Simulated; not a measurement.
## Electronic structure of PrAs in real space

```cif
data_structure
_symmetry_space_group_name_H-M 'P 1'
_symmetry_Int_Tables_number 1
_cell_length_a 4.2908
_cell_length_b 4.2908
_cell_length_c 10.5677
_cell_angle_alpha 90.000
_cell_angle_beta 90.000
_cell_angle_gamma 120.000
_cell_volume 168.50
loop_
_atom_site_label
_atom_site_type_symbol
_atom_site_fract_x
_atom_site_fract_y
_atom_site_fract_z
_atom_site_occupancy
Pr1 Pr 0.66667 0.33333 0.33298 1
Pr2 Pr 0.00000 0.00000 0.99965 1
Pr3 Pr 0.33333 0.66667 0.66632 1
As1 As 0.00000 0.00000 0.49965 1
As2 As 0.33333 0.66666 0.16632 1
As3 As 0.66667 0.33333 0.83298 1
```

Space group R-3m; built by placing these elements on a known structure type; the SCF solution may not be the lowest one; Hubbard U of 5.33 eV on Pr f only; spin-polarised.

All numbers below come from DFT, PAW plane waves, PBE+U.

Core electrons are frozen (PAW), and the valence fields are smoothed inside the atomic spheres.

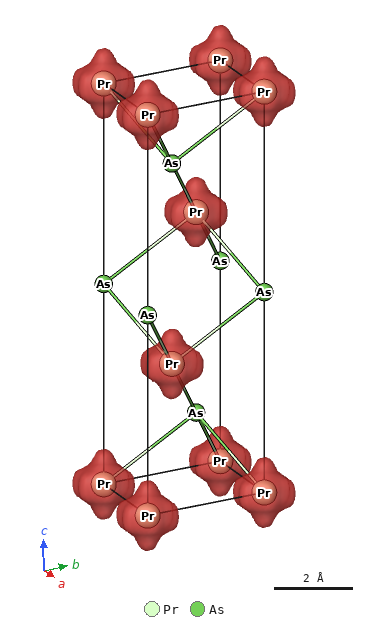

Figure 1. Isosurface of the spin density (up minus down) at +0.3 e/Å³ (red), seen slightly off an axis. Sticks mark near contacts.

Where is the spin, and how is it ordered?

Answer. The spin density sits on Pr: +2.0 μB (×3) in one cell of 6 atoms: parallel moments, as they must be, since the calculation's own cell holds one magnetic site. The cell of the calculation (2 atoms) carries 2.0 μB of net spin moment.

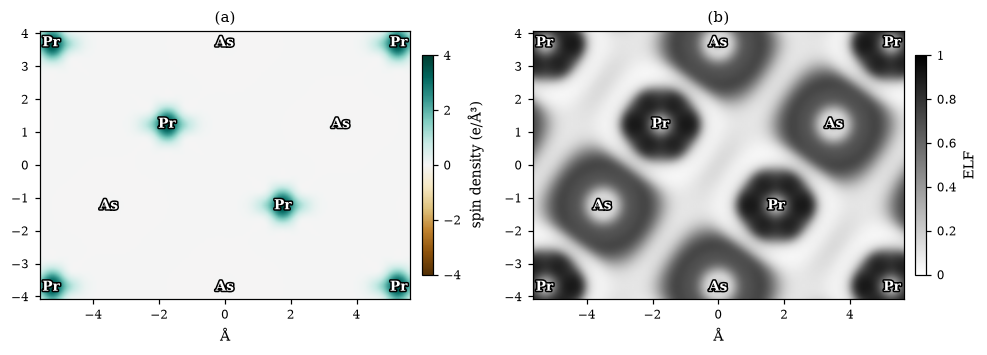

Figure 2. (a) spin density; (b) ELF on the (110) plane of the conventional cell.

Interpret the plot.

Answer.
- The section cuts through Pr and As sites.
- Pr–As (3.04 Å): the ELF is about 0.25 at the midpoint.
- The features right at Pr lie inside the PAW spheres, where the map follows smoothed inner orbitals and isn't to be read closely.

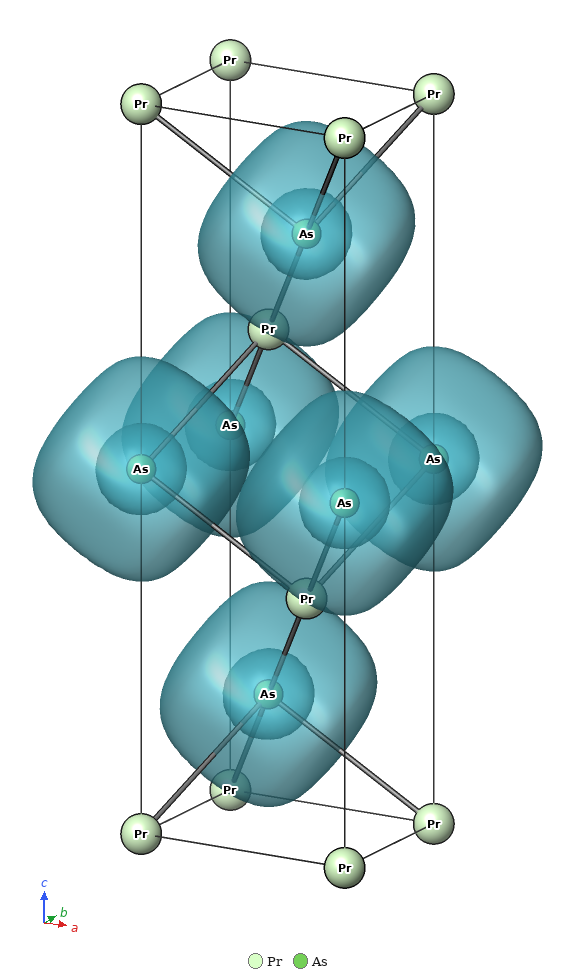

Figure 3. Isosurface of the electron localisation function at 0.55 (cyan), seen slightly off an axis. Only the valence region is drawn (cores and ρ < 0.01 e/Å³ removed). Sticks mark near contacts.

What do the ELF domains correspond to?

Answer. The ELF exceeds this value in three regions wrapped around As (the valence shell of each), counted in one cell of 6 atoms. Regions shared between cells count once.

Which way does charge flow, and how much by Bader's partition?

Answer. Electrons move from Pr towards As. Bader charges: Pr +1.56 and As −1.56 e.

Timing: the run behind this (2 atoms in its input) needed 3.6 min of wall time on 2 threads of Arm Neoverse V2. The command was `dft run input.yaml --threads 2 --pin off --max-ram 4096MiB --backend cpu --events-out ev --progress --plain --runs-dir out`. The host was shared with other jobs. The program was a development build.
